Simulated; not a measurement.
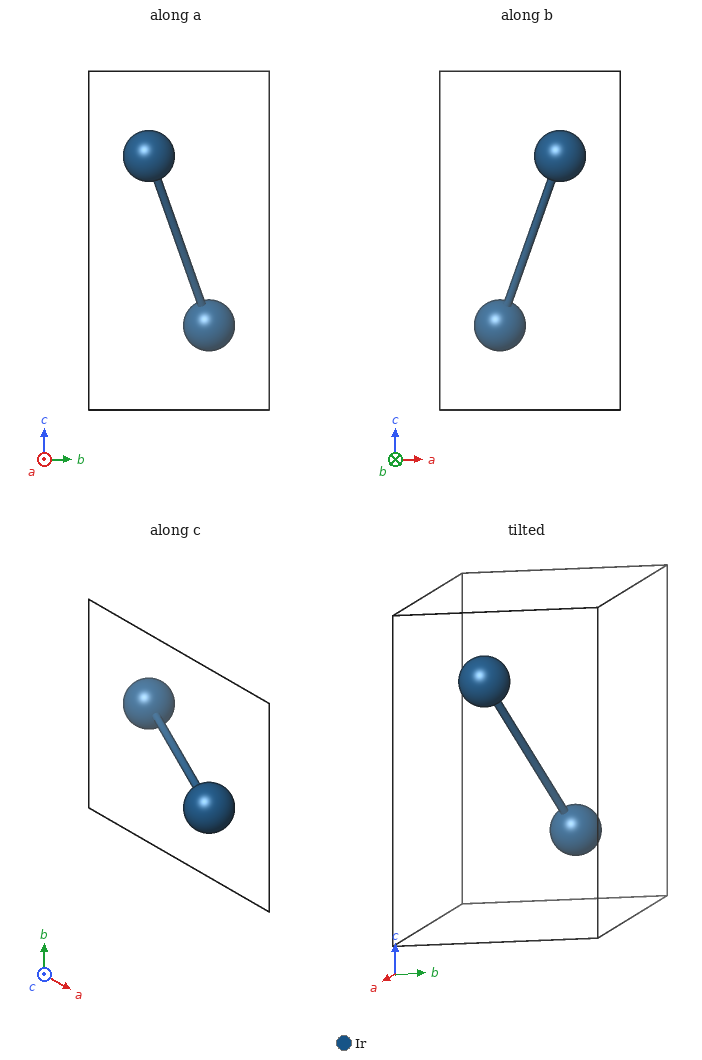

Ball-and-stick drawing of the structure, looking along the a axis, along the b axis, along the c axis and slightly off an axis. Atoms at the boundary of the conventional unit cell (the box) are drawn once for each face, edge or corner they touch.

Lattice parameters: a = 2.6132 Å, b = 2.6132 Å, c = 4.2463 Å, α = 90.000°, β = 90.000°, γ = 120.000°.

Put the structure into a CIF in P1 with every atom of the cell.

```cif
data_structure
_symmetry_space_group_name_H-M 'P 1'
_symmetry_Int_Tables_number 1
_cell_length_a 2.6132
_cell_length_b 2.6132
_cell_length_c 4.2463
_cell_angle_alpha 90.000
_cell_angle_beta 90.000
_cell_angle_gamma 120.000
_cell_volume 25.11
loop_
_atom_site_label
_atom_site_type_symbol
_atom_site_fract_x
_atom_site_fract_y
_atom_site_fract_z
_atom_site_occupancy
Ir1 Ir 0.3333 0.6667 0.2500 1
Ir2 Ir 0.6667 0.3333 0.7500 1
```

The structure comes from a structure type filled with this element by a generator (whether the element takes this form wasn't checked). Earlier steps of the study may have refined or changed the cell and positions. It was the input of a calculation with the program.

At this level of theory the cell isn't at rest (compressed, at 66 GPa), so its distances can differ from those at equilibrium, the more so the softer the solid.

A run of the r2SCAN equation of state behind this (2 atoms in its input) took 18 s (wall time) on 2 threads of Arm Neoverse V1, with a peak memory of 0.44 GiB. The command was `dft run input.yaml --threads 2 --pin off --max-ram 6144MiB --backend cpu --events-out ev --progress --plain --runs-dir out`. The host was shared, so the time is rough. The program was a development build.
